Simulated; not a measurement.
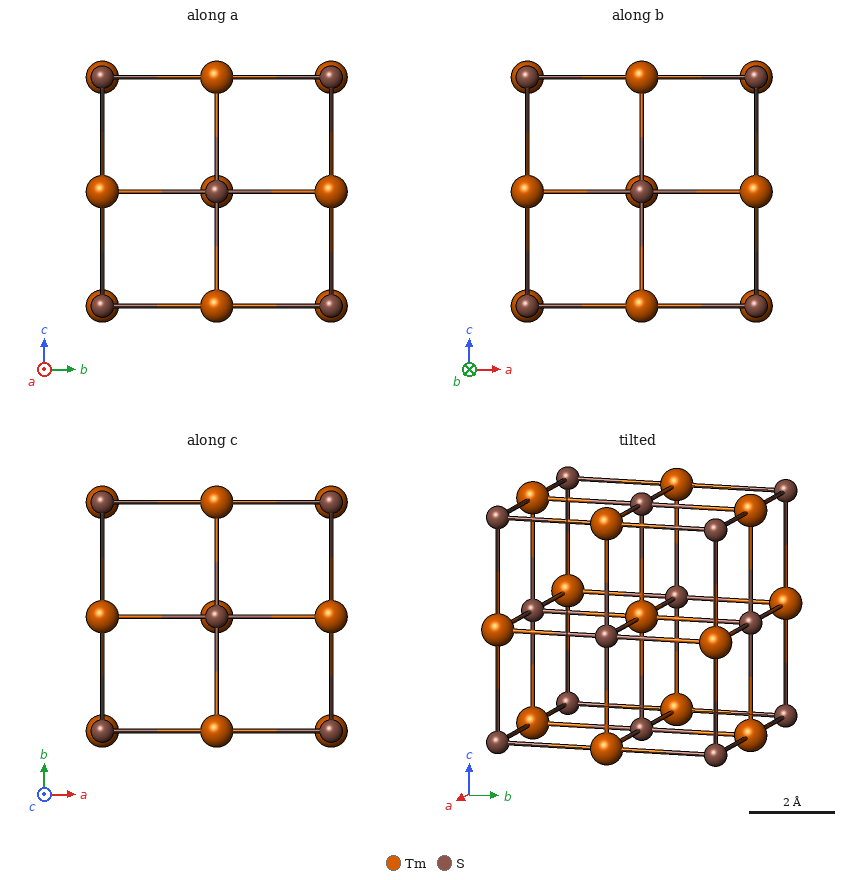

The image is a ball-and-stick drawing of a crystal, viewed along the a axis, along the b axis, along the c axis and slightly off an axis. Lines trace the edges of the conventional unit cell.

Lattice parameters: a = 5.422 Å, b = 5.422 Å, c = 5.422 Å, α = 90.00°, β = 90.00°, γ = 90.00°. Put a along x and b in the xy plane.

Put the structure into a POSCAR file.

Answer.
```
Tm S
1.0
     5.422    0.000    0.000
     0.000    5.422    0.000
     0.000    0.000    5.422
Tm S
4 4
Direct
  0.5000 0.0000 0.0000
  0.5000 0.5000 0.5000
  0.0000 0.0000 0.5000
  0.0000 0.5000 0.0000
  0.0000 0.0000 0.0000
  0.0000 0.5000 0.5000
  0.5000 0.0000 0.5000
  0.5000 0.5000 0.0000
```

The structure was taken from a structure type filled with these elements by a generator (whether the compound takes this form wasn't checked). What is shown is the relaxed result from DFT PBE, scalar-relativistic, plane waves, PAW; 4f electrons in the core of a trivalent norm-conserving potential.

Timing: the PBE cell relaxation behind this (2 atoms in its input) took 55 s of wall time on one thread of Arm Neoverse V1, with a peak memory of 0.48 GiB. Command: `dft run input.yaml --threads 1 --pin off --max-ram 2560MiB --backend cpu --events-out ev --progress --plain --runs-dir out`. The host was shared, and the program was a development build.
